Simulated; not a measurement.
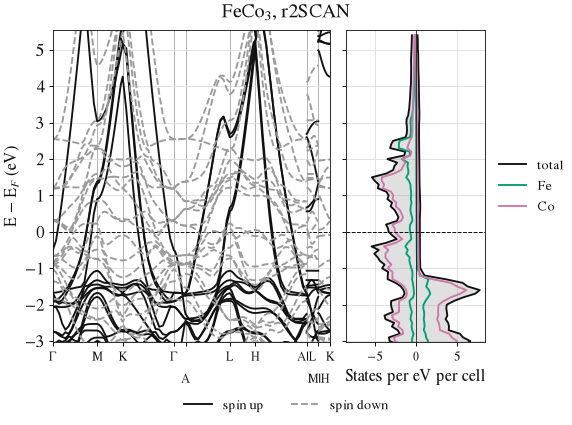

Band structure and density of states of FeCo₃, space group P-6m2 (No. 187), 4 atoms in the cell. Level of theory: DFT r2SCAN, scalar-relativistic, plane waves, PAW, spin-polarised, 24×24×6 k mesh, 500 eV cutoff. Energies are counted from the Fermi level. The partial curves are projected on Löwdin-orthogonalised atomic shells. Spin-down states are drawn negative.

A metal: bands cross the Fermi level along this path. At M the nearest levels lie 0.11 eV below and 0.24 eV above the Fermi level. The density of states at the Fermi level is about 3.6 per eV and cell (mean within 0.25 eV), or 0.9 per atom. By projected weight, the states within 0.3 eV of the Fermi level are Co (75 %) and Fe (25 %).

The run may have settled in a state above the lowest, so this need not be the ground state. The structure is an invented one, so it need not be a known or stable phase.

The r2SCAN single point behind this (4 atoms in its input) took 2 min (wall time) on 4 threads of Intel Xeon 6975P-C (Granite Rapids), with a peak memory of 1.7 GiB. The host was shared, and the program was a development build.
